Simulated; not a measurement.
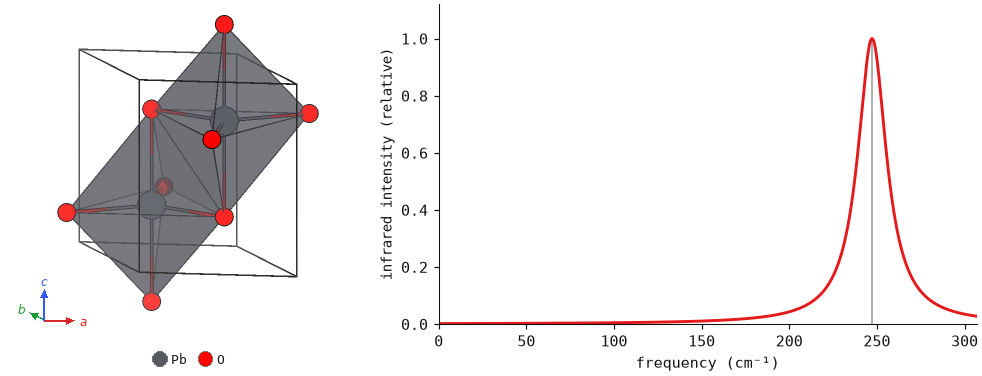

Calculation: perturbation theory at the zone centre of a relaxed insulator, optical modes (intensities summed over a level), dielectric tensors and Born charges, a negative frequency is imaginary, spin-unpolarised plane waves. Level: PBEsol, no spin-orbit coupling.

periodic directions 3; potentials PAW; wave cutoff 420 eV; k mesh 6×6×4.

Starting cell:
```xyz
4
Lattice="4.2396 0.0000 0.0000 -2.1198 3.6716 0.0000 0.0000 0.0000 5.2428" Properties=species:S:1:pos:R:3 pbc="T T T"
Pb    0.0000    2.4477    1.3107
Pb    2.1198    1.2239    3.9321
O     2.1198    1.2239    1.3107
O     0.0000    2.4477    3.9321
```

Figure. Infrared spectrum of the zone-centre phonons for PbO, space group P6_3/mmc (No. 194) (cell built by us, not taken from a database). Lines are broadened by Lorentzians of 20 cm⁻¹ full width; the spectrum is scaled to its strongest line. These are zero-field (TO) frequencies; inactive modes don't show. Modes with imaginary frequency are left out of the spectrum. The conventional cell is drawn beside the plot.

Two modes are imaginary, the softest at 207.3i cm⁻¹, so the structure is dynamically unstable. The strongest infrared line is at 247.2 cm⁻¹, the only infrared-active level among the modes of real frequency.

Note: response not fully shown to be converged on the k mesh.

Run time: the PBEsol phonon run behind this took 5.2 min on 2 threads of Arm Neoverse N1, with a peak memory of 1.2 GiB. Command: `dft run input.yaml --threads 2 --pin off --max-ram 2211MiB --backend cpu --events-out ev --progress --plain --runs-dir out`. The host was shared with other jobs. The program was a development build.
